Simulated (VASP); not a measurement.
W

```xyz
2
Lattice="2.7529 0.0000 0.0000 -1.3764 2.3841 0.0000 0.0000 0.0000 4.8923" Properties=species:S:1:pos:R:3 pbc="T T T"
W     0.0000    1.5894    1.2231
W     1.3764    0.7947    3.6692
```

Space group P6₃/mmc; a generated structure, not necessarily the stable one.

These are results of VASP 6.6.1, Kohn-Sham DFT of a periodic cell, PBEsol, VASP PAW PBE potentials, recommended, not measurements.

**Predict the valence pseudo-density and electron localisation function between the atoms.**

W–W (2.75 Å): the density is about 0.41 e/Å³ at the midpoint; the ELF is about 0.35 at the midpoint.

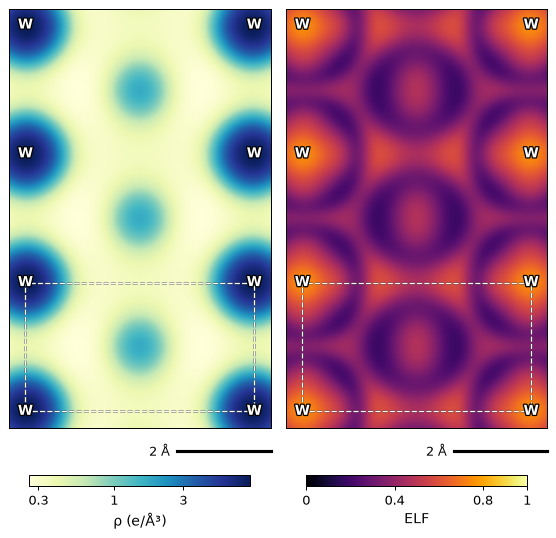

Computed valence pseudo-density and electron localisation function on the (11̄0) plane of the conventional cell, in this order. Atoms just off the plane (W, 0.8 Å away) can leave unmarked features too.

Timing: the PBEsol single point behind this (2 atoms in its input) took 2.3 min of wall time on one MPI rank of Intel Xeon Platinum 8375C (Ice Lake). The command was `mpirun -np 1 vasp_std > vasp.out`. The host was shared with other jobs.
